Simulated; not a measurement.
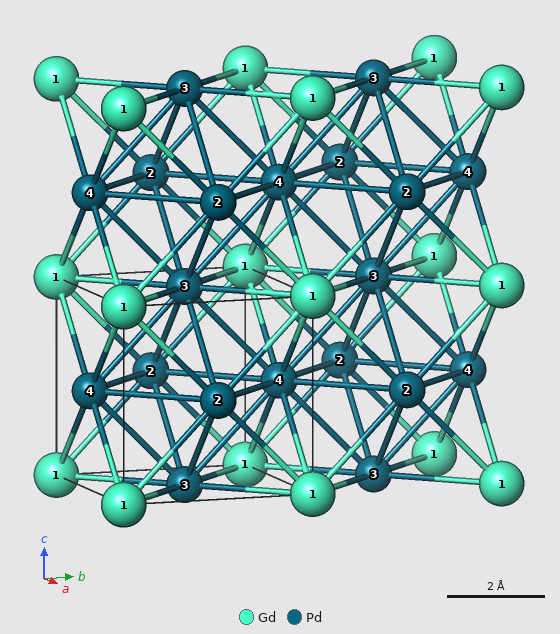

Reference structure: a crystal of GdPd$_{3}$ (built on the AuCu3 type). A ball-and-stick model of the cell of the calculation, repeated 1 × 2 × 2 with one cell outlined, seen slightly off an axis.

These are results of DFT PBE+U, scalar-relativistic, plane waves, PAW, not measurements. Set-up: plane-wave cutoff 420 eV; k-point mesh 8 × 8 × 8; occupations gaussian; smearing width 0.05 eV; U Gd 6.0 eV; collinear spin.

Change: The cell is strained by +0.5 % along [0 1 1], −0.5 % along [0 1 −1], none along the third axis (volume 0.0 %), the atoms keeping their fractional coordinates. No relaxation follows.

Input file:
```yaml
crystal:
  lattice:
    - [4.1545574976, 0.0, 0.0]
    - [0.0, 4.1545574976, 0.0207727875]
    - [0.0, 0.0207727875, 4.1545574976]
  atoms:
    - { symbol: Gd, position: [0.0, 0.0, 0.0], spin: 7.73 }
    - { symbol: Pd, position: [0.0, 0.5, 0.5] }
    - { symbol: Pd, position: [0.5, 0.5, 0.0] }
    - { symbol: Pd, position: [0.5, 0.0, 0.5] }
basis:
  ecutwfc: 420
  ecutrho_ratio: 4
kpoints:
  mp_grid: { grid: [8, 8, 8] }
hamiltonian:
  xc: pbe
  hubbard:
    sites:
      - { species: Gd, l: f, u_eff: 6.0, starting_ns: start.occupation_matrices }
    ns_hold: { iters: 6 }
scf:
  occupations: { method: gaussian, width: 0.05 }
  lower_state_search: "off"
output:
  forces: true
  stress: true
  eigenvalues: true
  populations: true
  hubbard: { sites: [{ species: Gd, l: f }] }
magnetization:
  spin_polarized: true
```

Command:
```bash
dft run input.yaml --threads 4 --pin off --max-ram 7168MiB --backend cpu --events-out ev --progress --plain --runs-dir out
```

> Predict the response.

The energy changes by less than 1 meV per atom. The pressure goes from 0.0 to 0.0 GPa. The principal stresses (compression positive) are 0.7 GPa along [0 1 −1], −0.6 GPa along [0 1 1], none along the third axis. All forces vanish by symmetry. The absolute magnetisation stays at 7.25 μB per cell. It is metallic before and after. Some distances before and after: Gd–Pd 2.938 → 2.923 to 2.952 Å, Pd–Pd 2.938 → 2.923 to 2.952 Å. The space group (tolerance 0.01 Å) goes from Pm-3m (No. 221) to Cmmm (No. 65).

Timing: of two timed runs behind this (PBE+U single point; inputs of 4 atoms), the shorter took 2.4 s of wall time and the longer 6.6 s, on 4 threads of AMD EPYC 9R45 (Zen 5). The hosts were shared, so the times are rough. The program was a development build.
